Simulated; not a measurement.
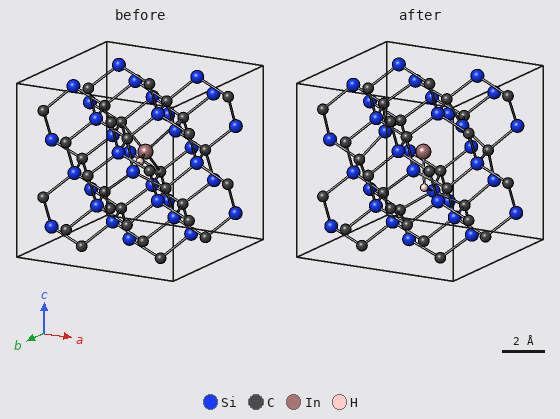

The structure of a defect cell of composition Si32C31InH before (left) and after (right) a relaxation, at one scale.

Style: ball-and-stick. Shown: the cell of the calculation (origin shifted), from a free direction.

Method: DFT, PBEsol, PAW, plane waves. Set-up: plane-wave cutoff 420 eV; k-point mesh 1 × 1 × 1; mesh shifted by (0.25, 0.25, 0.25); no spin polarisation; atoms relaxed in a fixed cell; force threshold 0.03 eV/Å; at most 80 steps.

**What changed between the two?**

The largest move is that of the H atom, 1.37 Å along [1 1 −2]. By element the largest moves are H 1.37 Å, In 0.50 Å, Si 0.44 Å, C 0.14 Å. The lattice vectors keep their values. Among the contacts that change: Si–Si 3.101 → 3.735 Å, In–Si 1.773 → 2.394 Å, H–Si 2.355 → 1.762 Å, H–Si 1.470 → 2.019 Å. New near contacts form: H–Si (2.35 → 1.76 Å). Near contacts open: H–Si (1.47 → 2.02 Å). Among the angles between lasting bonds that change: Si–C–Si 111.2° → 97.6°, Si–C–Si 110.9° → 97.3°, C–Si–C 108.2° → 119.4°. The energy falls by 15.798 eV per cell of the calculation in 12 geometry steps. The largest force component goes from 19 to 0.011 eV/Å. The run took 14 s on 1 × NVIDIA GB300 with 8 threads of Arm Neoverse-V2, peak memory 1.8 GiB.
